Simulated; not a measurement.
Consider CsClO3.

```yaml
crystal:
  lattice:
    - [6.52947, 0.00000, 0.00000]
    - [-3.26474, 5.65469, 0.00000]
    - [0.00000, 0.00000, 9.14933]
  atoms:
    - { symbol: Cs, position: [0.33333, 0.66667, 0.09836] }
    - { symbol: Cs, position: [0.00000, 0.00000, 0.43169] }
    - { symbol: Cs, position: [0.66667, 0.33333, 0.76503] }
    - { symbol: Cl, position: [0.66667, 0.33333, 0.23691] }
    - { symbol: Cl, position: [0.33333, 0.66667, 0.57024] }
    - { symbol: Cl, position: [0.00000, 0.00000, 0.90357] }
    - { symbol: O, position: [0.41837, 0.20918, 0.17526] }
    - { symbol: O, position: [0.08504, 0.54252, 0.50860] }
    - { symbol: O, position: [0.75170, 0.87585, 0.84193] }
    - { symbol: O, position: [0.79082, 0.58163, 0.17526] }
    - { symbol: O, position: [0.45748, 0.91496, 0.50860] }
    - { symbol: O, position: [0.12415, 0.24830, 0.84193] }
    - { symbol: O, position: [0.79082, 0.20918, 0.17526] }
    - { symbol: O, position: [0.45748, 0.54252, 0.50860] }
    - { symbol: O, position: [0.12415, 0.87585, 0.84193] }
```

Space group R3m; a structure from a database of computed crystals, not necessarily the ambient phase; a generated structure, not necessarily the stable one; changed on purpose from its base cell (volume × 1.03, shape and atoms relaxed).

Computed with DFT PBE, scalar-relativistic, plane waves, PAW.

What can the converged valence pseudo-density and electron localisation function tell about the bonding?

Cl–O (1.51 Å): ρ is about 2.2 e/Å³ halfway; the ELF peaks at about 0.80 between the atoms.
Cs–O (3.33 Å): the density is about 0.07 e/Å³ at the midpoint, with its minimum of 0.06 e/Å³ about 1.8 Å from Cs; the ELF is about 0.05 at the midpoint (an ionic contact with no shared pair).

Metal or insulator at this level of theory?

It is gapped, with a Kohn–Sham gap of 5.4 eV on the k-point mesh, an upper bound to the gap of this method.

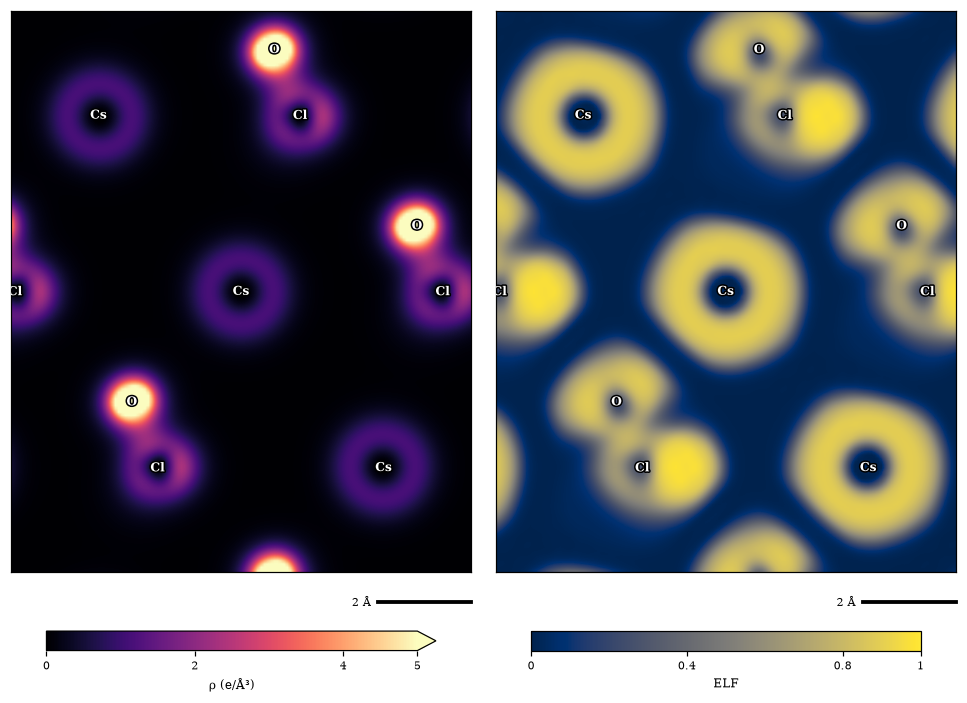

Computed valence pseudo-density and electron localisation function on the (110) plane of the conventional cell, in this order. 

Timing: the PBE fixed-volume relaxation behind this (5 atoms in its input) took 49 s of wall time on one thread of Arm Neoverse V1, with a peak memory of 0.37 GiB. Launch command: `dft run input.yaml --threads 1 --pin off --max-ram 2560MiB --backend cpu --events-out ev --progress --plain --runs-dir out`. The host was shared, so the time is rough. The program was a development build.
